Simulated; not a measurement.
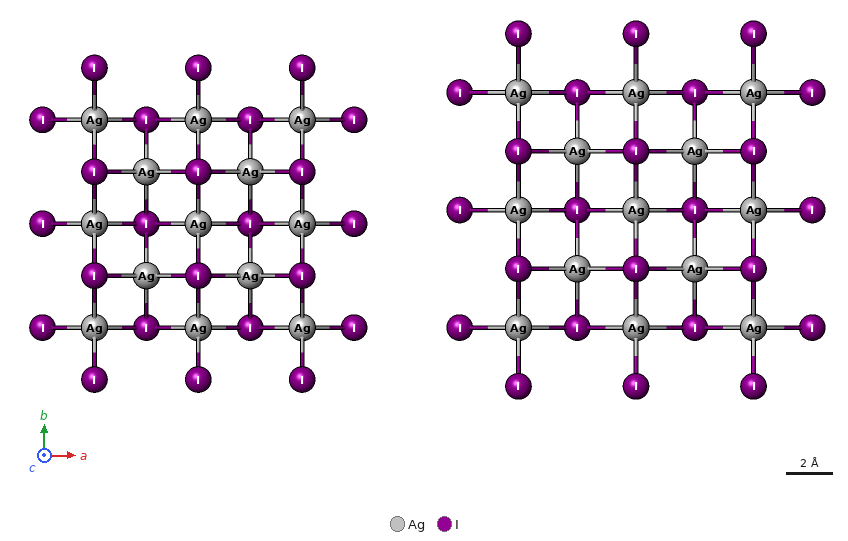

Two geometries of a free-standing layer of AgI (a generated structure, set up in P4/nmm) (coarse preliminary run), drawn at one scale. One is the start of a relaxation, the other its converged end. A ball-and-stick model of the 2 × 2 repeat of the cell, outlined in the plane, without the vacuum, seen along the c axis.

Theory: DFT PBE, scalar-relativistic, plane waves, PAW. Settings: plane-wave cutoff 420 eV; k-point mesh 4 × 4 × 1; occupations gaussian; smearing width 0.1 eV; no spin polarisation; cell and atoms relaxed; force threshold 0.04 eV/Å; at most 70 steps.

Q: Which one is relaxed?

A: The left one is the relaxed one. After 5 accepted moves (6 points after the start) the energy has fallen by 0.228 eV per cell of the calculation. The largest force component goes from 0.34 to 0.0011 eV/Å. At 1 point the geometry stayed and the basis and grid were re-selected for the new cell (energy shift of 4.9 meV per cell of the calculation at most each time). The largest moves, 0.26 Å, are those of I atoms. Ag stays in place. In the plane the drawn cell goes a 10.262 → 9.069 Å (−11.6 %), b 10.262 → 9.069 Å (−11.6 %). Some distances before and after: Ag–I 3.008 → 2.917 Å. Among the angles between lasting bonds that change: Ag–I–Ag 117.1° → 102.0°, I–Ag–I 117.1° → 102.0°, Ag–I–Ag 74.2° → 66.7°. The program noted that it reset the height of the cell.

Run time: the PBE cell relaxation behind this (4 atoms in its input) needed 93 s (wall time) on one thread of Arm Neoverse V2, with a peak memory of 0.8 GiB. Command: `dft run input.yaml --threads 1 --pin off --max-ram 2048MiB --backend cpu --events-out ev --progress --plain --runs-dir out`. The host was shared with other jobs. The program was a development build.
